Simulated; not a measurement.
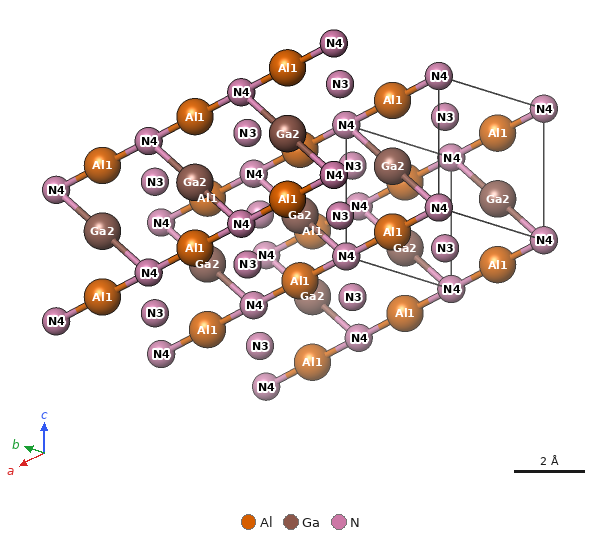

Fig. 1: The input geometry of run A (ball-and-stick view of the cell of the calculation, repeated 3 × 2 × 1, seen at an oblique angle; atoms are numbered from 1 in the order of the input). An atom can appear more than once, as a periodic image.

# Two runs on AlGaN₂

System: AlGaN₂ (P2/m, 4 atoms in the cell).
Method of run A: DFT PBE, scalar-relativistic, plane waves, PAW, no spin polarisation.

The structure was made by a generator, so it may or may not be a known phase. Text and figures count atoms from 1; the logs count them from 0 in places.

**The input, run A**
```yaml
crystal:
  lattice:
    - [3.3910612, 0.0, 0.0]
    - [0.0, 5.24731666, 0.0]
    - [-1.15925655, 0.0, 3.67911468]
  atoms:
    - { symbol: Al, position: [0.5, 0.0, 0.0] }
    - { symbol: Ga, position: [0.5, 0.0, 0.5] }
    - { symbol: "N", position: [0.5, 0.5, 0.0] }
    - { symbol: "N", position: [0.0, 0.0, 0.0] }
basis:
  ecutwfc: 420
kpoints:
  mp_grid: { grid: [6, 4, 6] }
hamiltonian:
  xc: pbe
scf:
  occupations: { method: gaussian, width: 0.1 }
  lower_state_search: "off"
output:
  forces: true
  stress: true
  eigenvalues: true
```

Command:
```bash
dft run input.yaml --threads 1 --pin off --max-ram 2560MiB --backend cpu --events-out ev --progress --plain --runs-dir out
```

Hardware: 1 thread of Intel Xeon (Granite Rapids), 128 GiB of memory available, shared host.

**Output, shortened to warnings, some set-up lines, iterations and results (run A)**
```
Basis set: ecut = 420 eV, 1291 PW (Γ), exchange–correlation on 48×72×54 points (8 copies of the dense FFT grid, shifted against one another)
Symmetry: 4 space group operations
k-points: 60 of 144
Initial density: superposition of atomic densities (neutral atoms: chi_scale 0, normalization atom), corrected by the library's trained network
[...]
SCF iter   1: F=—  HF=-5077.245432 eV  |F-HF|=—  |Δ(HF+E_count)|=         —  Δρ=2.27e-2  dr2=3.30e-1  ethr=1.77e-3  ⟨swp⟩=5.7  Hψ=5516  notcnv=0
SCF iter   2: F=—  HF=-5077.221829 eV  |F-HF|=—  |Δ(HF+E_count)|=   2.36e-2  Δρ=1.91e-2  dr2=9.81e-2  ethr=1.27e-3  ⟨swp⟩=2.0  Hψ=1708  notcnv=0
SCF iter   3: F=—  HF=-5077.210643 eV  |F-HF|=—  |Δ(HF+E_count)|=   1.12e-2  Δρ=2.24e-3  dr2=1.81e-3  ethr=3.77e-4  ⟨swp⟩=1.2  Hψ=1031  notcnv=0
SCF iter   4: F=—  HF=-5077.210668 eV  |F-HF|=—  |Δ(HF+E_count)|=   2.48e-5  Δρ=8.54e-4  dr2=3.63e-4  ethr=6.95e-6  ⟨swp⟩=2.1  Hψ=1628  notcnv=0
SCF iter   5: F=—  HF=-5077.210617 eV  |F-HF|=—  |Δ(HF+E_count)|=   5.06e-5  Δρ=4.96e-4  dr2=1.65e-4  ethr=1.39e-6  ⟨swp⟩=2.0  Hψ=1622  notcnv=0
SCF iter   6: F=—  HF=-5077.210608 eV  |F-HF|=—  |Δ(HF+E_count)|=   8.60e-6  Δρ=2.65e-4  dr2=4.92e-5  ethr=6.36e-7  ⟨swp⟩=2.0  Hψ=1298  notcnv=0
SCF iter   7: F=—  HF=-5077.210484 eV  |F-HF|=—  |Δ(HF+E_count)|=   1.24e-4  Δρ=1.22e-4  dr2=1.32e-5  ethr=1.89e-7  ⟨swp⟩=1.0  Hψ=1020  notcnv=0
SCF iter   8: F=—  HF=-5077.210484 eV  |F-HF|=—  |Δ(HF+E_count)|=   7.32e-8  Δρ=5.05e-5  dr2=2.22e-6  ethr=5.07e-8  ⟨swp⟩=1.0  Hψ=1022  notcnv=0
SCF iter   9: F=—  HF=-5077.210484 eV  |F-HF|=—  |Δ(HF+E_count)|=   2.34e-8  Δρ=1.48e-5  dr2=1.29e-7  ethr=8.54e-9  ⟨swp⟩=1.2  Hψ=1035  notcnv=0
SCF iter  10: F=-5077.210484 eV  HF=-5077.210484 eV  |F-HF|=8.00e-11  |Δ(HF+E_count)|=   5.46e-8  Δρ=3.38e-6  dr2=6.69e-9  ethr=3.85e-10  ⟨swp⟩=4.1  Hψ=3416  notcnv=0
SCF 1 converged in 10 iterations: F = -5077.210484 eV  dr2 = 6.69e-9
SCF converged after 10 iterations
Free energy (F): -5077.210484 eV
Harris-Foulkes:  -5077.210484 eV  (|F-HF|=8.00e-11)
Internal energy: -5077.184840 eV  (E = F + TS)
E sigma→0 (E₀):  -5077.197662 eV
Entropy (-TS):   -0.025644 eV (-6.411 meV/atom)
Fermi energy:    4.172164 eV
--- Per-component energies (eV) ---
  E_band       = -142.895360
  E_kinetic    = 397.336104
  E_local      = -3037.448548  (includes V_loc(G=0)·N_el)
  E_nonlocal   = 527.524547
  E_hartree    = 1323.154355
  E_xc         = -229.412101
  E_vxc        = -239.088425  (∫ρ·V_xc dr)
  E_paw        = -2702.022749  (= ΣΔE_a)
  E_vpaw       = -437.525651  (= ΣTr[D̂ρ^β])
  E_aug_tail   = 0.000033  (compensation charges beyond the density's cutoff)
  E_ewald      = -1356.316483
  E_smearing   = -0.025644  (= −TS)
  E_closure    = 0.000000  (closes the sum)
  Σ components = -5077.210484   (vs F -5077.210484, Δ=0.00e0)
--- Forces (eV/Å), atoms counted from 1 ---
  atom   1  Al     0.00000000     0.00000000     0.00000000
  atom   2  Ga     0.00000000     0.00000000     0.00000000
  atom   3  N      0.00000000     0.00000000     0.00000000
  atom   4  N      0.00000000     0.00000000     0.00000000
  max |Σ_I F_I| component: 0.00e0 eV/Å
--- Stress (GPa, compression-positive) ---
       31.132895       0.000000     -26.446787
        0.000000     -20.807916       0.000000
      -26.446784       0.000000      85.428224
  P = ⅓ Tr σ = 31.9177 GPa (319.177 kbar)
```

For run B the input was changed thus:
```diff
-    - { symbol: "N", position: [0.5, 0.5, 0.0] }
-    - { symbol: "N", position: [0.0, 0.0, 0.0] }
+    - { symbol: "N", position: [0.5, 0.5, 0.0], spin: 1.0 }
+    - { symbol: "N", position: [0.0, 0.0, 0.0], spin: 1.0 }
+  populations: true
+magnetization:
+  spin_polarized: true
```

Predict how the results change.

With the same functional and potentials, run B lies 202.3 meV per atom lower. The pressure goes from 31.92 to 36.05 GPa. With spin allowed, the absolute moment of the cell comes to 2.31 μB. Exchange favours parallel spins in the open shell, so the polarised state lies below the unpolarised one. The SCF takes 16 iterations against 10. On the same kind of shared host run B took about 3.2 times as long. The two runs start from different initial densities, which also moves the count.

**Output, shortened to warnings, some set-up lines, iterations and results (run B)**
```
Basis set: ecut = 420 eV, 1291 PW (Γ), exchange–correlation on 48×72×54 points (8 copies of the dense FFT grid, shifted against one another)
Symmetry: 4 space group operations
k-points: 60 of 144
Initial density: superposition of atomic densities (chi_scale 0.1, normalization cell, long waves kept (reshape's long-wave potential 0.22 eV rms))
[...]
SCF iter   1: F=—  HF=-5082.915356 eV  |F-HF|=—  |Δ(HF+E_count)|=         —  Δρ=1.01e-1 (↑9.35e-2 ↓1.01e-1)  dr2=5.17e1  dr2_m=4.81e-1  M=0.777 μB ∫|m|=0.874 μB  β_m=0.30  …
SCF iter   2: F=—  HF=-5078.033372 eV  |F-HF|=—  |Δ(HF+E_count)|=    4.88e0  Δρ=5.64e-2 (↑5.64e-2 ↓3.33e-2)  dr2=1.83e0  dr2_m=8.52e-1  M=2.041 μB ∫|m|=2.110 μB  β_m=0.30  …
SCF iter   3: F=—  HF=-5077.997743 eV  |F-HF|=—  |Δ(HF+E_count)|=   3.56e-2  Δρ=3.82e-2 (↑3.82e-2 ↓3.29e-2)  dr2=1.14e0  dr2_m=5.95e-1  M=2.191 μB ∫|m|=2.274 μB  β_m=0.30  …
SCF iter   4: F=—  HF=-5077.825337 eV  |F-HF|=—  |Δ(HF+E_count)|=   1.72e-1  Δρ=2.38e-2 (↑2.22e-2 ↓2.38e-2)  dr2=2.71e-1  dr2_m=2.77e-1  M=2.139 μB ∫|m|=2.261 μB  β_m=0.30  …
SCF iter   5: F=—  HF=-5077.899649 eV  |F-HF|=—  |Δ(HF+E_count)|=   7.43e-2  Δρ=1.77e-2 (↑1.77e-2 ↓1.77e-2)  dr2=1.31e-1  dr2_m=1.80e-1  M=2.148 μB ∫|m|=2.273 μB  β_m=0.30  …
[... 7 lines ...]
SCF iter  13: F=—  HF=-5078.019640 eV  |F-HF|=—  |Δ(HF+E_count)|=   7.69e-5  Δρ=6.65e-5 (↑6.65e-5 ↓5.78e-5)  dr2=4.61e-6  dr2_m=1.50e-6  M=2.017 μB ∫|m|=2.313 μB  β_m=0.88  …
SCF iter  14: F=—  HF=-5078.019656 eV  |F-HF|=—  |Δ(HF+E_count)|=   1.61e-5  Δρ=3.07e-5 (↑3.07e-5 ↓1.98e-5)  dr2=1.05e-6  dr2_m=1.80e-7  M=2.018 μB ∫|m|=2.312 μB  β_m=0.87  …
SCF iter  15: F=—  HF=-5078.019657 eV  |F-HF|=—  |Δ(HF+E_count)|=   9.59e-7  Δρ=1.08e-5 (↑7.07e-6 ↓1.08e-5)  dr2=1.73e-7  dr2_m=2.13e-8  M=2.018 μB ∫|m|=2.312 μB  β_m=0.91  …
SCF iter  16: F=-5078.019657 eV  HF=-5078.019657 eV  |F-HF|=1.40e-8  |Δ(HF+E_count)|=   1.11e-7  Δρ=2.31e-6 (↑2.31e-6 ↓2.04e-6)  dr2=1.61e-8  dr2_m=7.24e-10  M=2.018 μB …
SCF 1 converged in 16 iterations: F = -5078.019657 eV  dr2 = 1.61e-8
SCF converged after 16 iterations
Magnetization: 2.0181 μB (14.0091 up, 11.9909 down)
Absolute magnetization: 2.3134 μB (∫|ρ↑−ρ↓|, with the PAW one-centre terms)
Spin contamination: 0.1489 ħ² per cell (⟨S²⟩ above its minimum at these occupations)
Per-site moments (μB) at R_I (Å): [(-0.008905228216862997, 0.6994063725), (-0.006877714801701765, 0.7955947870512984), (1.8552253765511382, 1.082259061125), (0.04523886421420331, 0.6994063725)]
Free energy (F): -5078.019657 eV
Harris-Foulkes:  -5078.019657 eV  (|F-HF|=1.40e-8)
Internal energy: -5078.012671 eV  (E = F + TS)
E sigma→0 (E₀):  -5078.016164 eV
Entropy (-TS):   -0.006986 eV (-1.747 meV/atom)
Fermi energy:    4.693898 eV
--- Per-component energies (eV) ---
  E_band       = -137.071003
  E_kinetic    = 401.045401
  E_local      = -3047.441927  (includes V_loc(G=0)·N_el)
  E_nonlocal   = 528.106376
  E_hartree    = 1330.435363
  E_xc         = -231.224856
  E_vxc        = -241.437249  (∫ρ·V_xc dr)
  E_paw        = -2702.616581  (= ΣΔE_a)
  E_vpaw       = -438.212766  (= ΣTr[D̂ρ^β])
  E_aug_tail   = 0.000036  (compensation charges beyond the density's cutoff)
  E_ewald      = -1356.316483
  E_smearing   = -0.006986  (= −TS)
  E_closure    = -0.000000  (closes the sum)
  Σ components = -5078.019657   (vs F -5078.019657, Δ=0.00e0)
--- Forces (eV/Å), atoms counted from 1 ---
  atom   1  Al     0.00000000     0.00000000     0.00000000
  atom   2  Ga     0.00000000     0.00000000     0.00000000
  atom   3  N      0.00000000     0.00000000     0.00000000
  atom   4  N      0.00000000     0.00000000     0.00000000
  max |Σ_I F_I| component: 0.00e0 eV/Å
--- Stress (GPa, compression-positive) ---
       34.898234       0.000000     -26.893371
        0.000000     -13.975285       0.000000
      -26.893358       0.000000      87.212550
  P = ⅓ Tr σ = 36.0452 GPa (360.452 kbar)
--- Löwdin populations: 4 sites ---
  site symbol       q [e]    m [muB]
     0     Al      2.1438    -0.0809
     1     Ga     12.6294    -0.1003
     2      N      5.2381     2.1455
     3      N      5.8037     0.0622
  spilling = 0.007113 (of n_electrons = 26.000000)
```

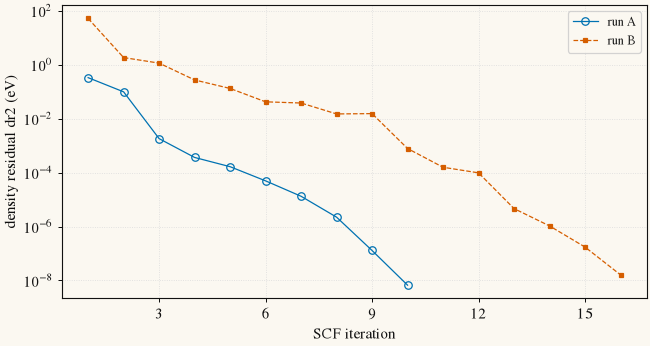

Fig. 2: Convergence of the two runs: density residual dr2 against the SCF iteration. Run A takes 10 iterations in all, and run B takes 16.

**The two runs side by side**

```tsv
quantity	run A	run B
outcome	converged	converged
free energy per atom (eV)	−1269.3026	−1269.5049
energy per atom, smearing taken to zero (eV)	−1269.2994	−1269.5040
gap on the mesh (eV)	0.00	0.00
pressure (GPa)	31.92	36.05
largest force (eV/Å)	0.000	0.000
SCF iterations	10	16
irreducible k-points	60	60
plane waves at Γ	1291	1291
net moment of the cell (μB)	–	2.02
absolute moment of the cell (μB)	–	2.31
wall time (shared host)	2.2 s	7.1 s
```
